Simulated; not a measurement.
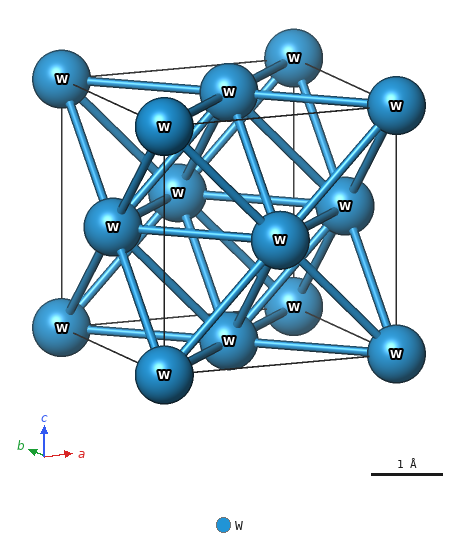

Figure 1. The structure (ball-and-stick view of the cell 4 times as large as that of the calculation, set on its symmetry axes, seen slightly off an axis). Near neighbours in the crystal (not all of them lie inside the picture): W has 12 W at 2.55 Å.

W: single-point calculation

The run: single-point calculation of W (1 atom in the cell). Method and program: DFT, PBE, PAW with the program's default frozen-core files, scalar-relativistic, no spin polarisation.

Its volume is 0.71 times that of the source entry. It belongs to a series of runs on one base structure; here: volume scaled by 0.71, to set the pressure.

## The input
```yaml
crystal:
  lattice:
    - [0.0, 1.8013075482, 1.8013075482]
    - [1.8013075482, 0.0, 1.8013075482]
    - [1.8013075482, 1.8013075482, 0.0]
  atoms:
    - { symbol: W, position: [0.0, 0.0, 0.0] }
kpoints:
  mp_grid: { grid: [18, 18, 18] }
scf:
  occupations: { method: fermi_dirac, width: 0.1 }
hamiltonian:
  xc: pbe
  pseudopotentials: { kind: paw }
output:
  forces: true
  stress: true
  eigenvalues: true
```

Launch command:
```bash
dft run input.yaml --threads 1 --pin off --max-ram 3584MiB --backend cpu --events-out ev --progress --plain --runs-dir out
```

## What the program printed
```
Engine: dft, x86_64-unknown-linux-gnu
Pseudopotentials: kind: paw
Pseudopotential: W, paw, valence charge 14, recommended cutoff 420 eV (normal), W.paw
Functional definition: PBE
  parameter kappa = 0.804
  parameter beta = 0.06672455060314922
  exchange = pbe_x(kappa = kappa, mu = beta*pi^2/3)
  correlation = pbe_c(beta = beta)
Crystal: 1 atoms, lattice volume = 11.689 Å³
Basis set: ecut = 420 eV, 259 PW (Γ), exchange–correlation on 36×36×36 points (8 copies of the dense FFT grid, shifted against one another)
Bands: 11, of which v1, the nominal top of the filled ones, is band 7 counted from 1 (6 counted from 0)
Symmetry: 48 space group operations
Space group: Fm-3m (ITA 225), of the structure as read, at distance tolerance 2.3e-5 Å
k-points: 195 of 5832
Non-local potential: W, projectors of the file, l = 0: 3, l = 1: 2, l = 2: 2, l = 3: 1
PAW form: soft (Blöchl's): semilocal exchange-correlation on the pseudo side does not see the compensation charge
PAW one-centre angular grid: W, 590 points (default); XC on 64 Gauss nodes
Initial density: superposition of atomic densities (neutral atoms: chi_scale 0, normalization atom), corrected by the library's trained network
Initial wavefunctions: pseudopotential atomic-orbital guess
Functional: x = pbe(κ = 0.804, μ = 0.2195149727645171), c = pbe(β = 0.06672455060314922)
SCF iter   1: F=—  HF=-10382.251365 eV  |F-HF|=—  |Δ(HF+E_count)|=         —  Δρ=7.53e-3  dr2=2.02e-3  ethr=1.77e-3  ⟨swp⟩=5.1  Hψ=11575  notcnv=0
preconditioner: auto → none  [metal: Δε(μ)=0.030 eV  Ē_g=11.984 eV  σ=0.100 eV  W_gap=0.08  n_scr=0 (ndim 8)  ℏωp=26.6 eV  f_vac=0.000  D(μ)=0.76/eV (n_scr^D=8)]
SCF iter   2: F=—  HF=-10382.251202 eV  |F-HF|=—  |Δ(HF+E_count)|=   1.63e-4  Δρ=3.65e-3  dr2=3.92e-4  ethr=1.44e-5  ⟨swp⟩=1.3  Hψ=3823  notcnv=0
SCF iter   3: F=—  HF=-10382.251321 eV  |F-HF|=—  |Δ(HF+E_count)|=   1.19e-4  Δρ=2.34e-4  dr2=1.39e-6  ethr=2.80e-6  ⟨swp⟩=2.0  Hψ=2511  notcnv=0
SCF iter   4: F=—  HF=-10382.251320 eV  |F-HF|=—  |Δ(HF+E_count)|=   8.83e-7  Δρ=2.61e-5  dr2=3.89e-8  ethr=9.91e-9  ⟨swp⟩=2.3  Hψ=3360  notcnv=0
iter 5 did not close the SCF: its close was put off for the readings that it lacked (scf_convergence_deferred on its scf_iter line)
SCF iter   5: F=-10382.251320 eV  HF=-10382.251320 eV  |F-HF|=6.25e-9  |Δ(HF+E_count)|=   5.09e-9  Δρ=9.38e-6  dr2=7.71e-9  ethr=2.78e-10  ⟨swp⟩=2.0  Hψ=3530  notcnv=0
SCF iter   6: F=-10382.251320 eV  HF=-10382.251320 eV  |F-HF|=3.33e-10  |Δ(HF+E_count)|=   3.61e-9  Δρ=2.22e-6  dr2=4.12e-10  ethr=5.51e-11  ⟨swp⟩=1.7  Hψ=6888  notcnv=0
SCF 1 converged in 6 iterations: F = -10382.251320 eV  dr2 = 4.12e-10
  greatest PAW one-centre occupation: 0.999 electrons in one spin orbital (limit 2), on the W atom at site 0 (counted from 0), in its partial waves of l = 0
SCF converged after 6 iterations
Free energy (F): -10382.251320 eV
Harris-Foulkes:  -10382.251320 eV  (|F-HF|=3.33e-10)
Internal energy: -10382.226252 eV  (E = F + TS)
E sigma→0 (E₀):  -10382.238786 eV
Entropy (-TS):   -0.025068 eV (-25.068 meV/atom)
Fermi energy:    30.989329 eV
--- Per-component energies (eV) ---
  E_band       = 39.922130
  E_kinetic    = 470.611220
  E_local      = -386.414072  (includes V_loc(G=0)·N_el)
  E_nonlocal   = 4.597985
  E_hartree    = 162.727930
  E_xc         = -272.934819
  E_vxc        = -246.782548  (∫ρ·V_xc dr)
  E_paw        = -8564.897330  (= ΣΔE_a)
  E_vpaw       = -127.546750  (= ΣTr[D̂ρ^β])
  E_aug_tail   = -0.000064  (compensation charges beyond the density's cutoff)
  E_ewald      = -1795.917103
  E_smearing   = -0.025068  (= −TS)
  E_closure    = 0.000000  (closes the sum)
  Σ components = -10382.251320   (vs F -10382.251320, Δ=0.00e0)
--- Forces (eV/Å), atoms counted from 1 ---
  atom   1  W      0.00000000     0.00000000    -0.00000000
  max |Σ_I F_I| component: 2.47e-31 eV/Å
--- Stress (GPa, compression-positive) ---
      186.536557      -0.000000       0.000000
       -0.000000     186.536557      -0.000000
        0.000000      -0.000000     186.536557
  P = ⅓ Tr σ = 186.5366 GPa (1865.366 kbar)
--- Band table (eV; the first three rows and the last of 195) ---
  k-point 0: bands = ["-42.3413", "-5.1296", "-5.1296", "-5.1296", "20.4472", "29.6955", "29.6955", "29.6955", "34.6838", "34.6838", "43.9913"]
  k-point 1: bands = ["-42.3279", "-5.2469", "-5.1429", "-5.1429", "20.6625", "29.5313", "29.7952", "29.7952", "34.5657", "34.5657", "44.4063"]
  k-point 2: bands = ["-42.2892", "-5.5770", "-5.1809", "-5.1809", "21.2636", "29.1355", "30.0546", "30.0546", "34.2977", "34.2977", "45.4844"]
  k-point 194: bands = ["-41.7290", "-7.4930", "-7.1621", "-6.4040", "25.1372", "27.3881", "29.2223", "32.7953", "40.0281", "45.9237", "46.4395"]
```

## Summary

| quantity | value |
| --- | --- |
| outcome | converged |
| space group (tolerance 0.01 Å) | Fm-3m (225) |
| electrons treated | 14 |
| free energy | −10382.2513 eV |
| Fermi energy | 30.989 eV |
| pressure | 186.54 GPa |
| largest force (length of the vector) | under 0.001 eV/Å |
| hardware | 1 thread of AMD EPYC (Zen 5), 64 GiB of memory available, shared host |
| wall time | 0.76 s |
| peak memory | 0.32 GiB |

## Remarks

Spin–orbit coupling is left out, which matters for W. The cell is under a pressure of 187 GPa at this level, so it is not at its volume of zero pressure.
